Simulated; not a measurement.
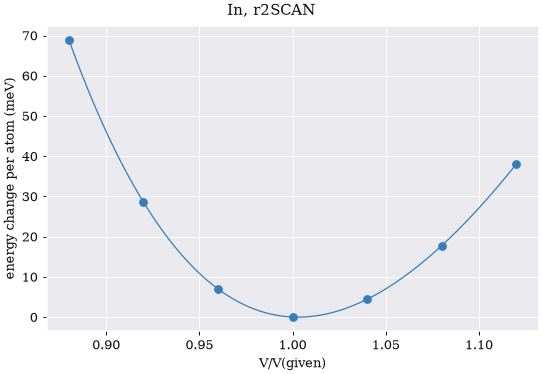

Method: plane-wave DFT, scalar-relativistic PAW made under PBE with cores redone for the functional, no dispersion; the given relaxed cell is scaled uniformly, energy at zero smearing counts from the unscaled cell, pressure at the given Fermi-Dirac smearing is positive in compression. Level: r2SCAN, no spin polarisation.

- wave cutoff: 500 eV
- smearing width: 0.1 eV
- k mesh: 13×13×13

Cell as given: a = 3.334 Å, b = 3.334 Å, c = 3.334 Å, α = 60.00°, β = 60.00°, γ = 60.00°; 1 atom.

**Figure.** Energy change per atom against V/V(given) for In, space group Fm-3m (No. 225).

V(given) is 26.21 Å³/atom.

A third-order Birch–Murnaghan fit gives V0 = 26.29 Å³/atom, B0 = 42.7 GPa and B′ = 5.2. The energy change per atom is 68.93 meV at V/V(given) 0.88 and 38.03 meV at 1.12; the lowest computed point is at V/V(given) 1.00 (0.00 meV).

Input of one of the runs behind the figure:
```
crystal:
  lattice:
    - [0.0, 2.325870762, 2.325870762]
    - [2.325870762, 0.0, 2.325870762]
    - [2.325870762, 2.325870762, 0.0]
  atoms:
    - { symbol: In, position: [0.0, 0.0, 0.0] }
hamiltonian:
  xc: r2scan
  pseudopotentials:
    kind: paw
    paw:
      In: "pseudopotentials/In.paw"
basis:
  ecutwfc: 500
  fft_grid_basis: typed
kpoints:
  mp_grid: { grid: [13, 13, 13], shift: [0, 0, 0] }
magnetization:
  spin_polarized: false
scf:
  occupations: { method: fermi_dirac, width: 0.1 }
  lower_state_search: "off"
output:
  stress: true
  write_density: true
  write_potential: true
  elf: true
  volumetric_format: npy
```

Launched with:
```bash
dft run input.yaml --threads 1 --pin off --max-ram 3584MiB --backend cpu --events-out ev --progress --plain --runs-dir out
```

Time and hardware: 7 timed runs behind this (r2SCAN equation of state) took 6.1 to 9.2 s of wall time each (median 8.5 s), on one thread of Intel Xeon Platinum 8259CL (Skylake/Cascade Lake). The hosts were shared, so the times are rough. The program was a development build.
